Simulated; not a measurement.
System: Lu (space group Fd-3m).

Calculation: plane-wave DFT, scalar-relativistic PAW made under PBE with cores redone for the functional, no dispersion; the given relaxed cell is scaled uniformly, energy at zero smearing counts from the unscaled cell, pressure at the given Fermi-Dirac smearing is positive in compression. All runs: no spin polarisation.

smearing width 0.1 eV; k mesh 8×8×8.

Settings that differ: r2SCAN: wave cutoff 500 eV; PBE: wave cutoff 420 eV; V(given) differs: r2SCAN 49.95 Å³/atom, PBE 50.73 Å³/atom.

Describe the result: the pressure against V/V(given), with one curve for each functional. The cases: r2SCAN; PBE.

The fitted equilibrium volumes, smallest first, are r2SCAN 49.55, PBE 50.40 Å³/atom. The fitted bulk moduli, smallest first, are r2SCAN 11.1, PBE 12.3 GPa. For r2SCAN, the pressure falls from 1.29 GPa at V/V(given) 0.88 to −1.16 GPa at 1.12, and changes sign near 1.00. For PBE, the pressure falls from 1.68 GPa at V/V(given) 0.88 to −1.19 GPa at 1.12, and changes sign near 1.00.

r2SCAN:
| V/V(given) | pressure (GPa) |
| --- | --- |
| 0.88 | 1.29 |
| 0.92 | 0.90 |
| 0.96 | 0.46 |
| 1.00 | 0.01 |
| 1.04 | −0.41 |
| 1.08 | −0.81 |
| 1.12 | −1.16 |

PBE:
| V/V(given) | pressure (GPa) |
| --- | --- |
| 0.88 | 1.68 |
| 0.92 | 1.09 |
| 0.96 | 0.53 |
| 1.00 | 0.03 |
| 1.04 | −0.43 |
| 1.08 | −0.83 |
| 1.12 | −1.19 |

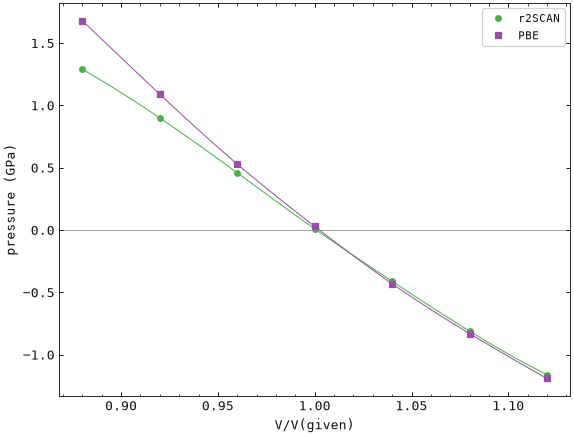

Wall times with 2 atoms in the input: PBE equation of state (7 runs), 7.6 to 12 s each; r2SCAN equation of state (7 runs), 21 to 35 s each. They ran on one thread of Intel Xeon Platinum 8259CL (Skylake/Cascade Lake). Launch command: `dft run input.yaml --threads 1 --pin off --max-ram 3584MiB --backend cpu --events-out ev --progress --plain --runs-dir out`. This isn't a like-for-like benchmark. The hosts were shared with other jobs. The program was a development build.
